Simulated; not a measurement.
```
Sn Co
1.0
     6.95861    0.00000    0.00000
     0.00000    6.95861    0.00000
     0.00000    0.00000    6.95861
Sn Co
12 4
Direct
  0.25000 0.25000 0.25000
  0.75000 0.75000 0.25000
  0.75000 0.25000 0.75000
  0.25000 0.75000 0.75000
  0.75000 0.25000 0.25000
  0.25000 0.75000 0.25000
  0.25000 0.25000 0.75000
  0.75000 0.75000 0.75000
  0.50000 0.00000 0.00000
  0.00000 0.50000 0.00000
  0.00000 0.00000 0.50000
  0.50000 0.50000 0.50000
  0.00000 0.00000 0.00000
  0.50000 0.50000 0.00000
  0.50000 0.00000 0.50000
  0.00000 0.50000 0.50000
```

Space group Fm-3m; started from the BiF3 (D0_3) prototype, which need not be the ambient phase; spin-polarised.

Computed with DFT PBEsol, scalar-relativistic, plane waves, PAW.

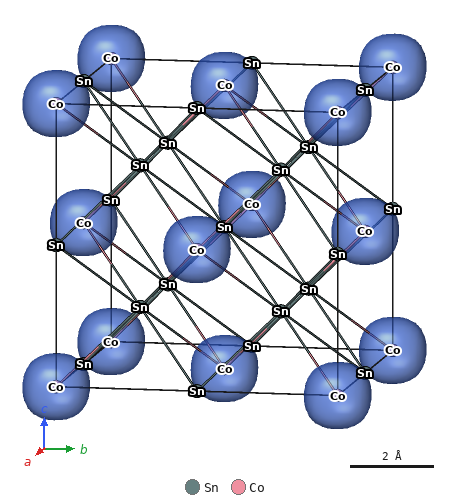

CoSn3. Isosurfaces of the magnetisation density (up minus down) at +0.06 (red) and −0.06 e/Å³ (blue), seen slightly off an axis. Sticks mark near contacts.

Core electrons are frozen (PAW), and the valence fields are smoothed inside the atomic spheres.

Which atoms carry the moments, and with what signs?

Answer. The largest spin moments sit on Co: −1.0 μB (×4) in one cell of 16 atoms: parallel main moments, as the calculation's own cell holds one site of this kind. The cell of the calculation (4 atoms) carries 0.8 μB of net spin moment. Only one sign reaches the isovalue.

Cost: a run of the PBEsol cell relaxation behind this (4 atoms in its input) took 92 s (wall time) on one thread of Arm Neoverse V2, with a peak memory of 0.54 GiB. The command was `dft run input.yaml --threads 1 --pin off --max-ram 2560MiB --backend cpu --events-out ev --progress --plain --runs-dir out`. The host was shared, so the time is rough. The program was a development build.
